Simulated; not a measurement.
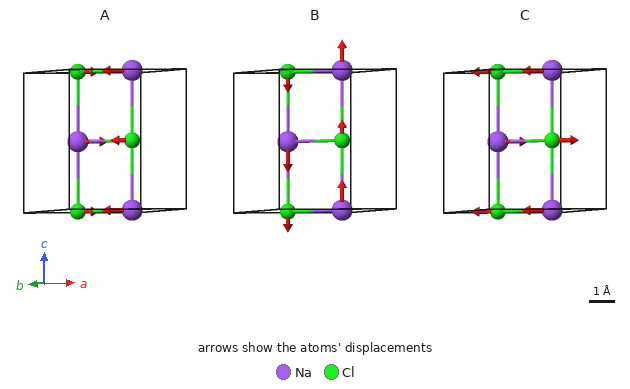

Three optical modes of solid NaCl (a generated structure) at the zone centre, in no order (one member of each degenerate set). The red arrows give the relative displacements of the atoms. Style: ball-and-stick. Shown: the cell of the calculation, from a free direction.

Method: DFT PBE, scalar-relativistic, plane waves, PAW. Set-up: plane-wave cutoff 420 eV; k-point mesh 6 × 6 × 4; occupations fixed; no spin polarisation.

Frequencies are those without the non-analytic (LO–TO) term.

### Order them from the lowest to the highest frequency (imaginary ones first).

C (84 cm⁻¹), B (129 cm⁻¹), A (178 cm⁻¹). C, E₂g: All motion is along a; atoms of one kind move against one another, with no net shift of any sublattice; it mainly bends the Cl–Na bonds; the kinetic energy is shared as Cl 58 %, Na 42 %. B, B₁g: All motion is along c; atoms of one kind move against one another, with no net shift of any sublattice; it mainly bends the Cl–Na bonds; the kinetic energy is shared as Na 60 %, Cl 40 %. A, E₂g: All motion is along a; atoms of one kind move against one another, with no net shift of any sublattice; it stretches short Cl–Na bonds (2.76 Å); the kinetic energy is shared as Na 58 %, Cl 42 %.

Time and hardware: the PBE phonon run behind this took 2.5 min on one thread of Arm Neoverse V1, with a peak memory of 0.75 GiB. The command was `dft run input.yaml --threads 1 --pin off --max-ram 2560MiB --backend cpu --events-out ev --progress --plain --runs-dir out`. The host was shared, so the time is rough. The program was a development build.
